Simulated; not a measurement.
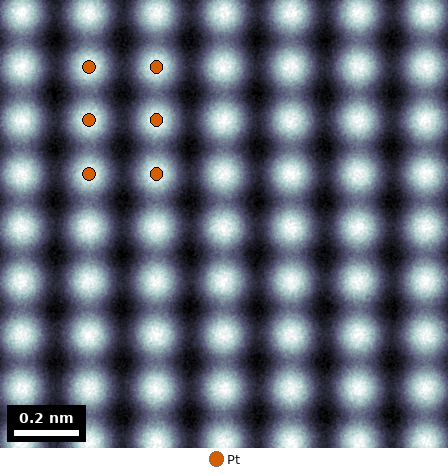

Dark-field STEM-like image of Pt (I4/mmm, No. 139) along [101]. Simulation: incoherent imaging, intensity Z^1.7 per atom, probe width 1.12 Å, thin sample. The probe carries 25 % of its weight in a tail 2.5 times as wide. The display is stretched by a gamma of 0.8; percentages refer to the linear signal. Shot noise was added. Structure used: coordinates from a relaxation with DFT PBEsol, scalar-relativistic, plane waves, PAW; the starting structure was generated, so it need not be a known form of this composition.

Coloured dots in one corner mark the columns of the model.

Describe what the image shows.

The columns repeat on a rectangular net of 1.68 × 2.10 Å (plane group p2mm). All columns are alike (Pt). The shortest distance between visible columns is 1.68 Å in projection. Along the beam the structure repeats every 4.31 Å (by the cell; the image doesn't show it).

The PBEsol cell relaxation behind this needed 59 s on one thread (processor not recorded). The program was a development build.
